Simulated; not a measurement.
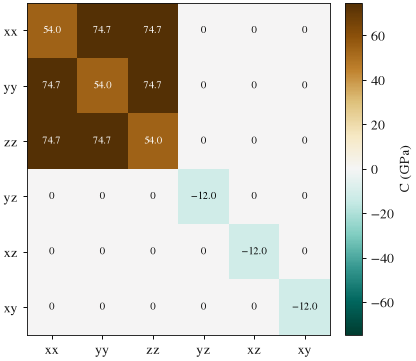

Figure. Stiffness matrix in Voigt order for HfSi, space group F-43m (No. 216) (cell built by us, not taken from a database).

Its least eigenvalue is negative (−20.7 GPa), so the crystal is mechanically unstable: C11 is less than C12; C44 is negative.

How it was computed, with an electronic-structure code: elastic stress-strain coefficients at zero temperature from small strains of the given cell, Voigt order xx yy zz yz xz xy, Cartesian axes of the cell vectors; plane waves with PAW datasets, Γ-centred k mesh. Level: PBEsol, no spin polarisation.

| setting | value |
| --- | --- |
| wave cutoff | 420 eV |
| k mesh | 10×10×10 |
| occupations | Fermi–Dirac |
| smearing width | 0.15 eV |
| ions | relaxed |
| strain amplitude | 0.005 |

The given structure:
```yaml
crystal:
  lattice:
    - [0.00000, 2.99360, 2.99360]
    - [2.99360, 0.00000, 2.99360]
    - [2.99360, 2.99360, 0.00000]
  atoms:
    - { symbol: Hf, position: [0.00000, 0.00000, 0.00000] }
    - { symbol: Si, position: [0.25000, 0.25000, 0.25000] }
```

Note: metal sensitive to the k mesh.

Cost: the PBEsol elastic-constant run behind this (2 atoms in its input) took 1.7 min (wall time) on 4 threads of Intel Xeon Platinum 8259CL (Skylake/Cascade Lake), with a peak memory of 0.61 GiB. The host was shared, so the time is rough. The program was a development build.
